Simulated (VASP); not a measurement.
## Electronic structure of Ga2O in real space

```
Ga O
1.0
     3.75268    0.00000    0.00000
    -1.87634    3.24992    0.00000
     0.00000    0.00000    3.73705
Ga O
2 1
Direct
  0.66667 0.33333 0.50000
  0.33333 0.66667 0.50000
  0.00000 0.00000 0.00000
```

Space group P6/mmm; a cell that goes back to a database of computed crystals (as listed there, or changed since), not necessarily the ambient phase; a generated structure, not necessarily the stable one; computed pressure about 19 GPa in this cell.

Method: Kohn-Sham DFT of a periodic cell, PBE, VASP PAW PBE potentials, recommended in VASP 6.6.1.

The density is the valence pseudo-density of a PAW calculation; it isn't the true density close to the nuclei.

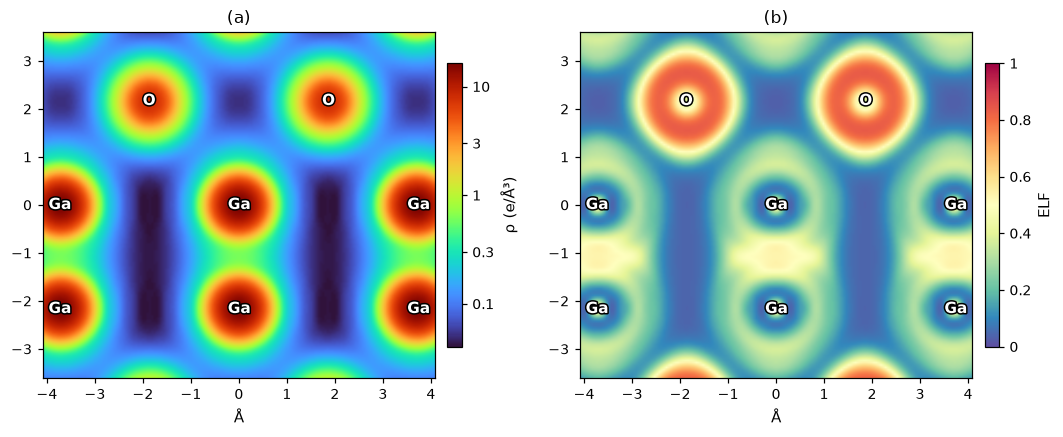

Figure 1. (a) valence pseudo-density; (b) ELF on the (110) plane of the conventional cell.

Q: Interpret the plot.

A: The section cuts through Ga and O sites. Ga–Ga (2.17 Å): ρ at the midpoint is about 0.6 e/Å³; the ELF is about 0.55 at the midpoint. Ga–O (2.86 Å): the density is about 0.14 e/Å³ at the midpoint; the ELF is about 0.15 at the midpoint; no shared electron pair shows on this line. Between the atoms the lowest density in this plane is 0.04 e/Å³.

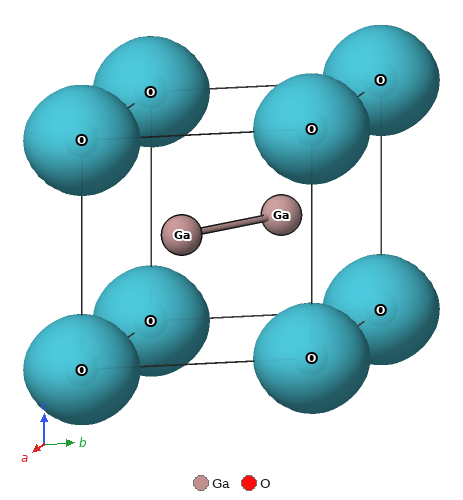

Figure 2. Isosurface of the ELF at 0.65 (cyan), seen slightly off an axis. Core shells and regions of very low density are left out. Sticks mark near contacts.

Q: What do the ELF domains correspond to?

A: At this value the surface marks out one region wrapped around O (its valence shell), counted in one cell of 3 atoms. Any copies at cell faces, edges or corners count once.

Run time: the PBE single point behind this (3 atoms in its input) took 18 s on one MPI rank of Intel Xeon 6975P-C (Granite Rapids). The command was `mpirun -np 1 vasp_std > vasp.out`. The host was shared with other jobs.
